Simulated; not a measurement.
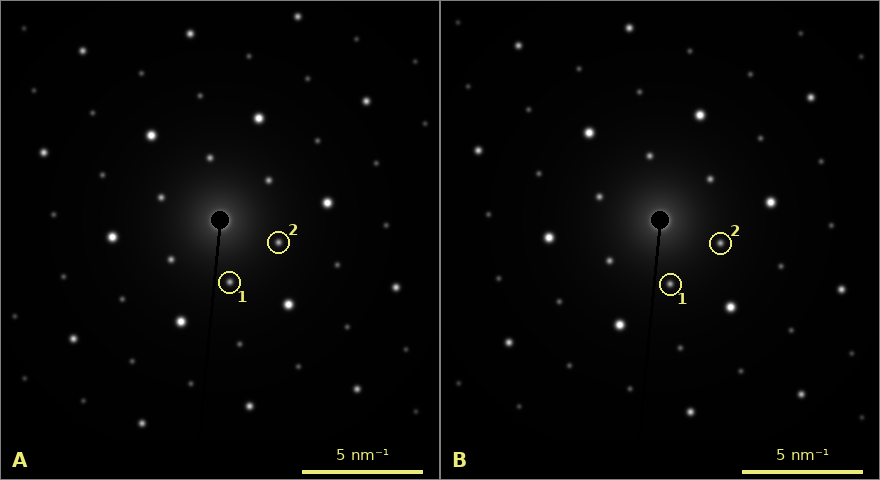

Kinematic electron diffraction patterns (200 kV, B = 0.5 Å², same scale) along [001] of the run's own cell, for the start and the end of one relaxation of SrCl2 with DFT PBEsol, scalar-relativistic, plane waves, PAW. k mesh 10×10×6. The start is a generated model structure, and the relaxation ends in the nearest stationary point of its symmetry, not necessarily the ground state. Spot 1 is -1 0 0 and spot 2 is 0 -1 0 in both.

Start structure:

```yaml
crystal:
  lattice:
    - [4.24796, 0.00000, 0.00000]
    - [-2.12398, 3.67884, 0.00000]
    - [0.00000, 0.00000, 6.85284]
  atoms:
    - { symbol: Sr, position: [0.00000, 0.00000, 0.00000] }
    - { symbol: Cl, position: [0.33333, 0.66667, 0.25200] }
    - { symbol: Cl, position: [0.66667, 0.33333, 0.74800] }
```

Which pattern belongs to the start structure, and which to the relaxed one?

Answer. B is the start: its cell gives d(1) = 3.679 Å, d(2) = 3.679 Å and an angle of 60.0°. A is the relaxed structure, with d(1) = 3.793 Å (+3.1 %), d(2) = 3.793 Å (+3.1 %) and 60.0°.

Summarise the relaxation behind the change.

Answer. The volume changed by -5.6 % to 33.70 Å³ an atom; with the mean shift removed, the atoms moved by up to 0.15 Å relative to the cell; the space group stayed P-3m1 (No. 164); the free energy fell by 98 meV an atom. Relaxed cell: a = 4.380 Å, b = 4.380 Å, c = 6.084 Å, α = 90.00°, β = 90.00°, γ = 120.00°.

Cost: the PBEsol cell relaxation behind this (3 atoms in its input) took 22 s of wall time on 4 threads of Arm Neoverse V1, with a peak memory of 0.46 GiB. The command was `dft run input.yaml --threads 4 --pin off --max-ram 8192MiB --backend cpu --events-out ev --progress --plain --runs-dir out`. The host was shared, so the time is rough. The program was a development build.
